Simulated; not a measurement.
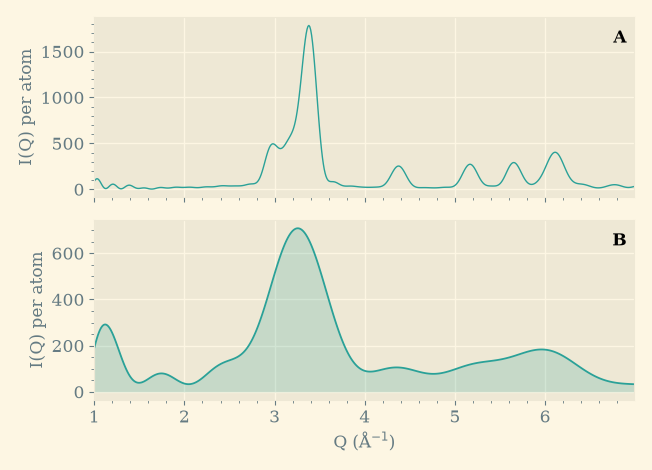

X-ray scattering of spheres cut from the crystal structure of Mn (P6_3/mmc, a = 2.431 Å, b = 2.431 Å, c = 3.925 Å, α = 90.00°, β = 90.00°, γ = 120.00°), calculated atom by atom with the Debye equation (B = 0.5 Å², no relaxation of the surface). Basis of the simulation: coordinates from a relaxation with DFT, LDA (PW92), plane waves (420 eV) with PAW, scalar-relativistic; the starting structure was generated, so it need not be a known form of this composition.

**The spheres are 10 and 36 Å across. Which curve is which?**

curve A: 36 Å (2469 atoms); curve B: 10 Å (57 atoms). Peak widths go roughly as 2π/D, so the largest sphere has the sharpest peaks.

**Index the main peaks of the largest sphere.**

Q ≈ 3.38 Å⁻¹: 101; Q ≈ 4.37 Å⁻¹: 102; Q ≈ 5.17 Å⁻¹: 110; Q ≈ 5.65 Å⁻¹: 103; Q ≈ 6.11 Å⁻¹: 112 + 201.

Time and hardware: the run behind this (2 atoms in its input) took 23 min of wall time on 2 threads of Intel Xeon Platinum 8375C (Ice Lake). The host was shared, so the time is rough. The program was a development build.
